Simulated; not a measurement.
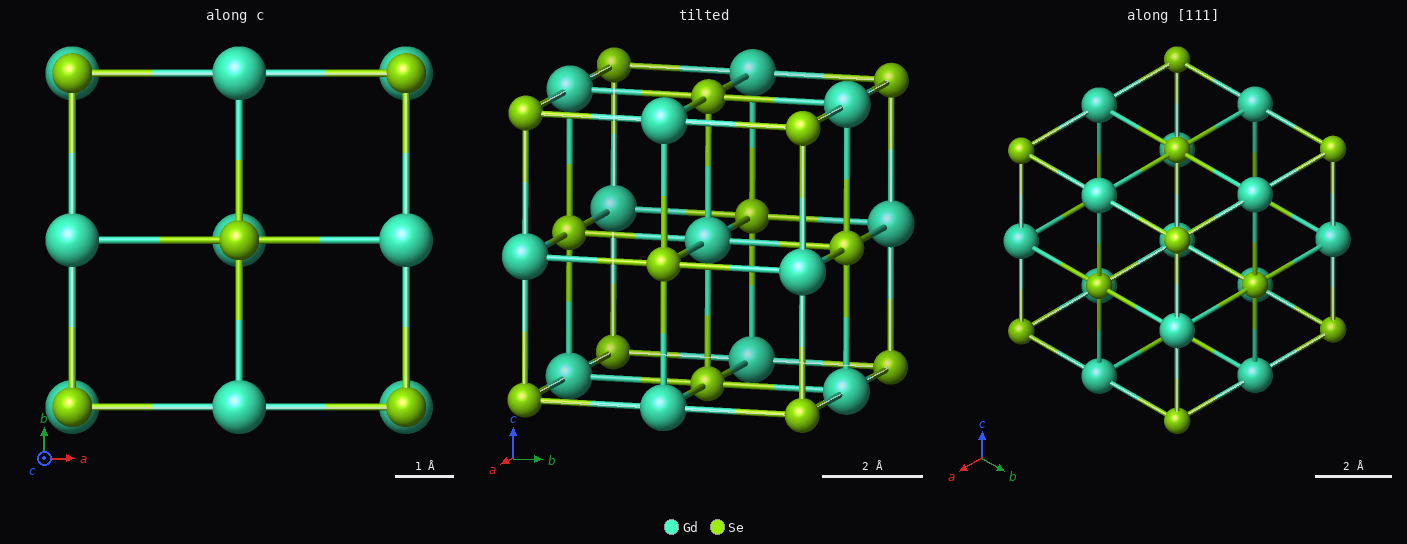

Shown here is a ball-and-stick view of the crystal, taken along the c axis, slightly off an axis and along [111]. The box is the drawn cell (a repeat of the simulation cell); atoms on or close to its faces, edges and corners are drawn wherever they repeat.

Treated as bonds: Gd–Se up to 3.69 Å (cut-off distances).

Question: What is the chemical formula?

Answer: GdSe. The cell holds 4 Gd, 4 Se, counting shared atoms by their share.

Question: Describe the environment of the Gd atoms.

Answer: Each Gd has six Se in an octahedral arrangement at about 2.9 Å.

Question: How do the bonded atoms link up through the crystal?

Answer: The bonds build a three-dimensional framework.

Question: What pseudo-symmetry does the cell have?

Answer: Strictly the space group is Immm (No. 71, within 0.01 Å). It is a distorted form of a face-centred cubic structure, space group Fm-3m (No. 225) within 0.25 Å: rock salt (NaCl type).

Origin of the cell: a structure type known for this compound. The cell was then strained or its atoms displaced on purpose. The program was used for an electronic-structure calculation on it.

Run time: the PBE single point with spin-orbit coupling behind this (2 atoms in its input) took 2.3 min of wall time on 4 threads of Arm Neoverse V1, with a peak memory of 1.4 GiB. The command was `dft run input.yaml --threads 4 --pin off --max-ram 8192MiB --backend cpu --events-out ev --progress --plain --runs-dir out`. The host was shared with other jobs. The program was a development build.
